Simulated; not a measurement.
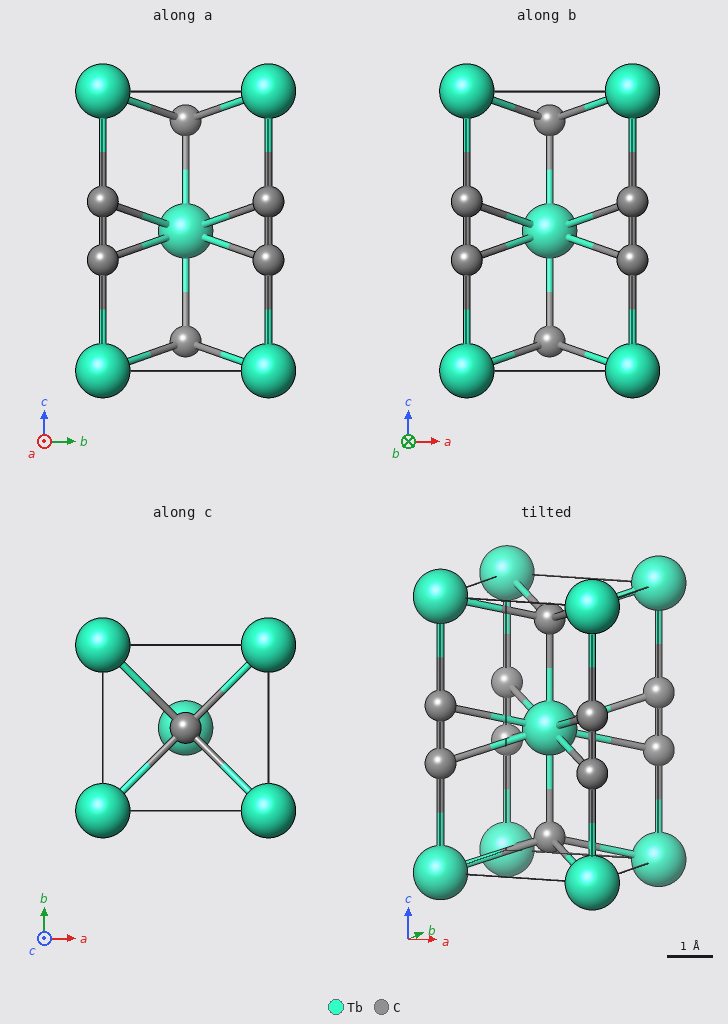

The figure gives a ball-and-stick picture of the atoms, viewed along the a axis, along the b axis, along the c axis and slightly off an axis. The edges of the conventional unit cell are marked.

Lattice parameters: a = 3.687 Å, b = 3.687 Å, c = 6.223 Å, α = 90.00°, β = 90.00°, γ = 90.00°.

From the views, write a table of Wyckoff sites, with free fractional coordinates to two decimals.

Answer. Space group I4/mmm (No. 139).
```tsv
atom	site	x	y	z
Tb	2a	0.00	0.00	0.00
C	4e	0.00	0.00	0.40
```

The model was built from a structure type known for this compound. Earlier steps of the study may have refined or changed the cell and positions. It was set up as input for a calculation with the program.

Cost: the r2SCAN single point behind this (3 atoms in its input) was stopped at its time limit after 97 s of wall time on 2 threads of Arm Neoverse V2, with a peak memory of 1.6 GiB. The host was shared, and the program was a development build.
